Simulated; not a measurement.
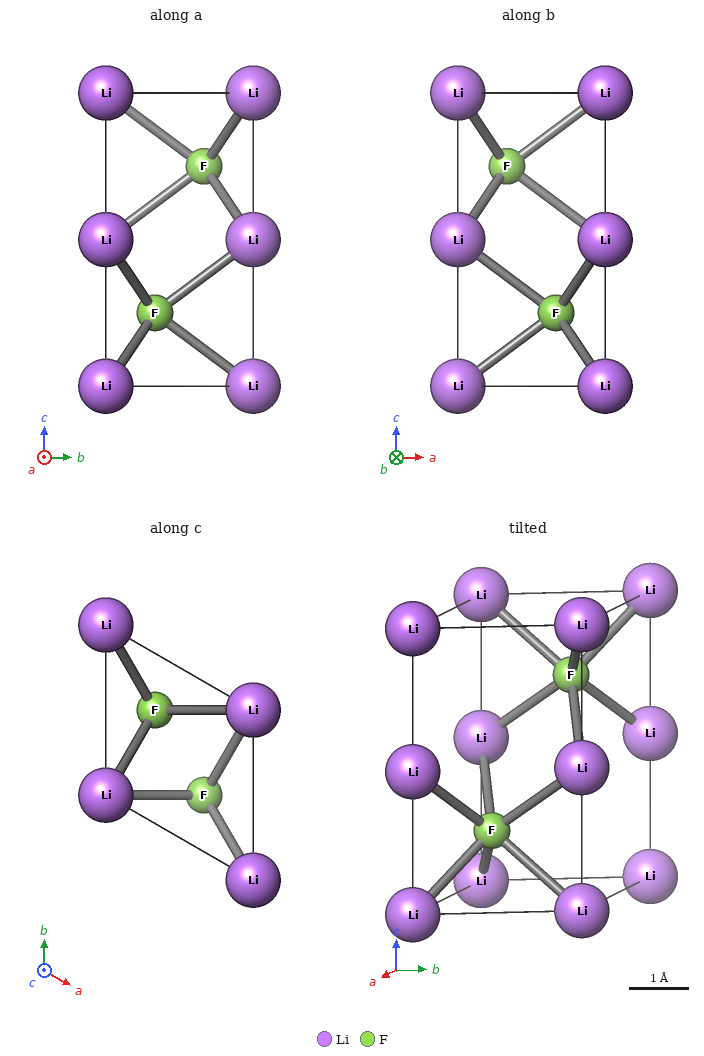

We look at a ball-and-stick model of the crystal along the a axis, along the b axis, along the c axis and slightly off an axis. The edges of the conventional unit cell are marked.

Lattice parameters: a = 2.886 Å, b = 2.886 Å, c = 4.972 Å, α = 90.00°, β = 90.00°, γ = 120.00°. Put a along x and b in the xy plane.

> Convert the drawing into a POSCAR file.

```
Li F
1.0
     2.886    0.000    0.000
    -1.443    2.499    0.000
     0.000    0.000    4.972
Li F
2 2
Direct
  0.0000 0.0000 0.0000
  0.0000 0.0000 0.5000
  0.6667 0.3333 0.2500
  0.3333 0.6667 0.7500
```

Starting structure: a structure type filled with these elements by a generator (whether the compound takes this form wasn't checked). The cell was then strained or its atoms displaced on purpose. It was relaxed at fixed volume with DFT PBE, scalar-relativistic, plane waves, PAW.

Timing: the PBE fixed-volume relaxation behind this (4 atoms in its input) took 1.5 s on one thread of AMD EPYC 9R45 (Zen 5), with a peak memory of 0.39 GiB. The host was shared, so the time is rough. The program was a development build.
